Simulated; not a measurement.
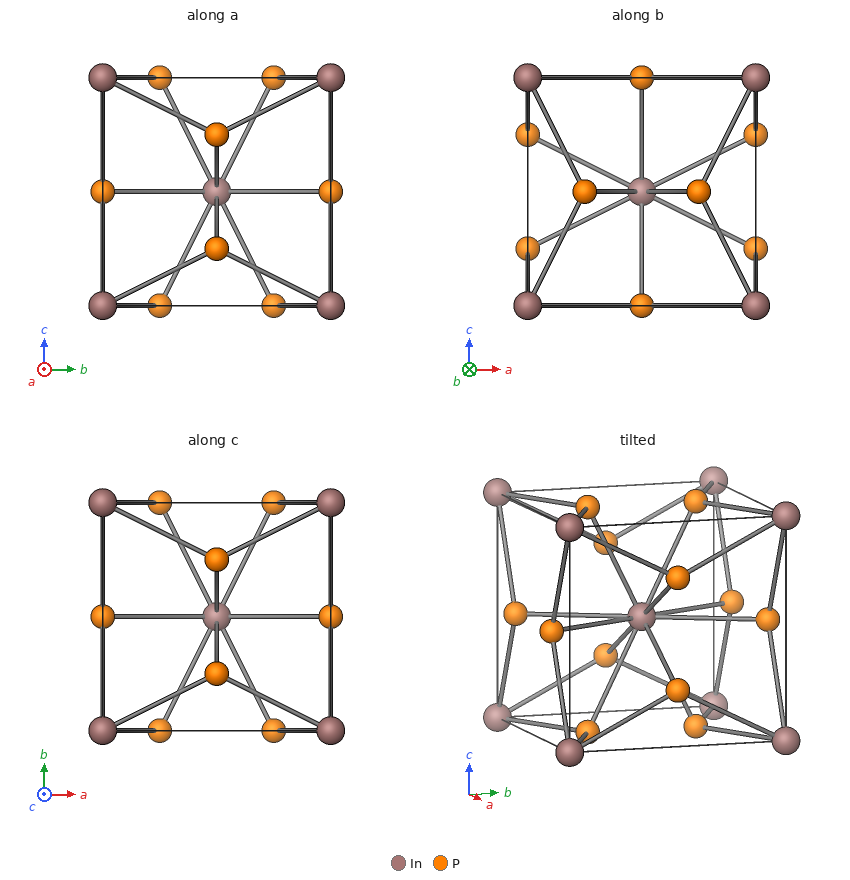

An orthographic ball-and-stick view of the structure, along the a axis, along the b axis, along the c axis and slightly off an axis. The parallelepiped is the conventional unit cell.

Lattice parameters: a = 5.2160 Å, b = 5.2160 Å, c = 5.2160 Å, α = 90.000°, β = 90.000°, γ = 90.000°.

Q: Record the structure as a CIF in P1 with every atom of the cell.

A:
```cif
data_structure
_symmetry_space_group_name_H-M 'P 1'
_symmetry_Int_Tables_number 1
_cell_length_a 5.2160
_cell_length_b 5.2160
_cell_length_c 5.2160
_cell_angle_alpha 90.000
_cell_angle_beta 90.000
_cell_angle_gamma 90.000
_cell_volume 141.91
loop_
_atom_site_label
_atom_site_type_symbol
_atom_site_fract_x
_atom_site_fract_y
_atom_site_fract_z
_atom_site_occupancy
In1 In 0.0000 0.0000 0.0000 1
In2 In 0.5000 0.5000 0.5000 1
P1 P 0.0000 0.5000 0.2500 1
P2 P 0.0000 0.5000 0.7500 1
P3 P 0.2500 0.0000 0.5000 1
P4 P 0.7500 0.0000 0.5000 1
P5 P 0.5000 0.7500 0.0000 1
P6 P 0.5000 0.2500 0.0000 1
```

It goes back to a structure type filled with these elements by a generator (whether the compound takes this form wasn't checked). A relaxation with the program, DFT r2SCAN, scalar-relativistic, plane waves, PAW gave the geometry drawn.

Timing: the r2SCAN cell relaxation behind this (8 atoms in its input) took 1.8 min of wall time on one thread of Arm Neoverse V2, with a peak memory of 0.76 GiB. The command was `dft run input.yaml --threads 1 --pin off --max-ram 3072MiB --backend cpu --events-out ev --progress --plain --runs-dir out`. The host was shared with other jobs. The program was a development build.
